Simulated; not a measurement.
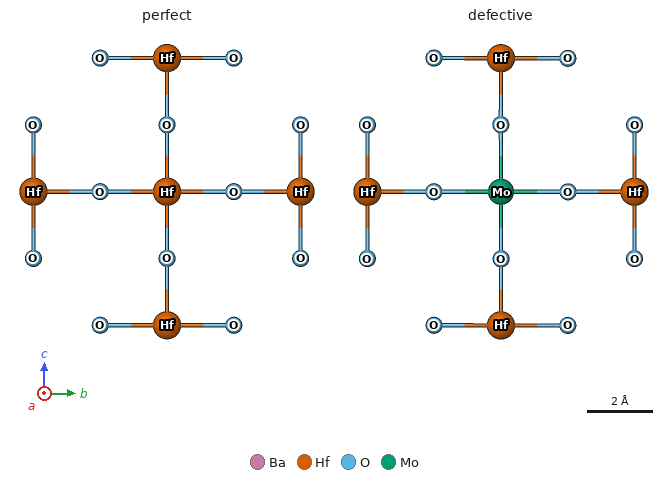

Left: perfect BaHfO$_{3}$. Right: the same region with one point defect, after relaxing the atoms in a supercell of 40 sites. A ball-and-stick model of the atoms within 5.4 Å of one point, in a slice 3.4 Å thick across the line of sight, seen along the a axis.

Method: DFT, PBEsol, PAW, plane waves. Set-up: plane-wave cutoff 420 eV; k-point mesh 1 × 1 × 1; mesh shifted by (0.25, 0.25, 0.25); collinear spin. Fermi-Dirac smearing of 0.01 eV. A uniform background neutralises the charged cell. The axes drawn are those of the host's conventional cell.

**Which defect is it?**

A hafnium atom is replaced by molybdenum.

The charge state of the cell is −1.

**How does the lattice respond?**

In the host the Hf atom has 6 O at 2.08 Å; the Mo atom ends with 6 O at 2.09 Å. Of the host's atoms, a barium atom moves furthest from its site, by 0.06 Å. The cell's net moment is 3.00 μB.

Limits of the set-up: the periodic images lie only 8.3 Å apart, so the values are limited by the cell's size; the cell is charged, on a uniform background, and energies carry no finite-size correction.

Cost: a run of the PBEsol relaxation behind this (40 atoms in its input) took 5.3 s of wall time on one NVIDIA GB200 GPU, with 8 threads of Arm Neoverse V2. The command was `dft run in.yaml --threads 8 --pin off --max-ram 118750MiB --runs-dir r --events-out ev --progress --plain --backend cuda --devices 0, --max-vram 170GiB`. The machine was shared, and the program was a development build.
